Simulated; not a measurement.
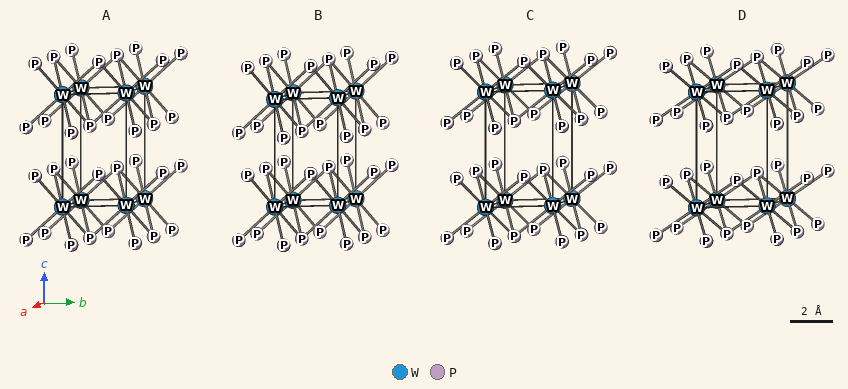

4 geometries from one relaxation of crystalline P2W (a generated structure, set up in P-3m1), in shuffled order. The picture is a ball-and-stick view of the cell of the calculation, seen slightly off an axis.

Case: cell and atoms relaxed from a first guess.

Theory: DFT, PBE, PAW with the program's default frozen-core files, scalar-relativistic. Settings: plane-wave cutoff 420 eV; k-point mesh 12 × 12 × 7; occupations fermi dirac; smearing width 0.03 eV; no spin polarisation; cell and atoms relaxed; force threshold 0.005 eV/Å; at most 80 steps.

Put them in the order of the run, from the start to the converged end.

Answer. D, C, A, B. They are steps 0, 1, 2, 7, at +1.059 eV per cell of the calculation, +0.453 eV per cell of the calculation, +79.0 meV per cell of the calculation relative to the last. The largest moves relative to the cell, 0.37 Å, are those of P atoms. W stays in place. The drawn cell changes as follows: a = b 3.516 → 3.136 Å (−10.8 %), c 5.625 → 5.236 Å (−6.9 %); the volume changes by −26.0 %. Near-neighbour distances that change, for instance: P–P 3.469 → 2.608 Å, W–W 3.516 → 3.136 Å. Bond angles that change, for instance: P–W–P 89.2° → 101.2°, P–W–P 90.8° → 78.8°, W–P–W 90.8° → 78.8°. The space group stays P-3m1 (No. 164). The energy falls by 1.059 eV per cell of the calculation in 6 accepted moves (7 points after the start). Largest force component: 0.9 eV/Å at the start, 0.00081 eV/Å at the end. Pressure: −6.98 GPa at the start and −0.02 GPa at the end. At 1 point the geometry stayed and the basis and grid were re-selected for the new cell (energy shift of 1.7 meV per cell of the calculation at most each time). The run took roughly 30 core-seconds on a shared host.
